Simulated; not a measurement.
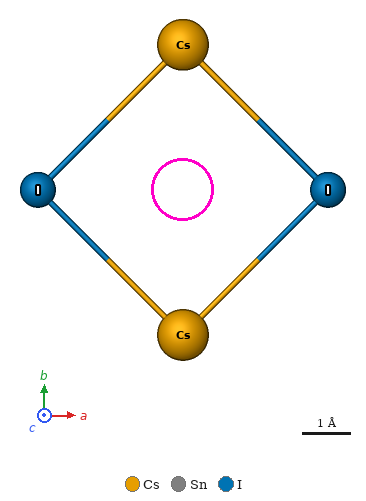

Perfect CsSnI3. The picture is a ball-and-stick view of the atoms within 6.0 Å of one point, in a slice 4.2 Å thick across the line of sight, seen along the c axis.

Computed with DFT, PBEsol, PAW, plane waves. (plane-wave cutoff 420 eV; k-point mesh 1 × 1 × 1; mesh shifted by (0.25, 0.25, 0.25); no spin polarisation) Fermi-Dirac smearing of 0.01 eV. A uniform background neutralises the charged cell. The axes drawn are those of the host's conventional cell.

An extra iodine atom is put between the host's atoms (an interstitial) at the ringed place, in charge state +1. The supercell has 40 sites, and the atoms are relaxed at the host's cell.

> How do the neighbours respond?

The I atom starts at a place that has, in the undisturbed host, about 4 I at 3.07 to 3.08 Å, 2 Cs at 3.08 Å around it and ends with 2 I at 2.90 to 2.94 Å. Of the host's atoms, an iodine atom moves furthest from its site, by 0.93 Å. The I atom itself moves about 0.20 Å from where it was put, the exact value depending on how a shift of the host is counted.

The relaxed defect, seen from the same direction:

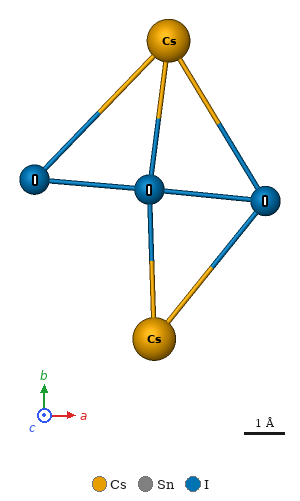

Limits of the set-up: the cell is charged, on a uniform background, and energies carry no finite-size correction.

The run behind this (41 atoms in its input, 3 SCF iterations) took 58 s of wall time on one NVIDIA GB300 GPU, with 8 threads of Arm Neoverse V2. Launch command: `dft run in.yaml --threads 8 --pin off --max-ram 118750MiB --runs-dir r --events-out ev --progress --plain --backend cuda --devices 0,`. The machine was shared, and the program was a development build.
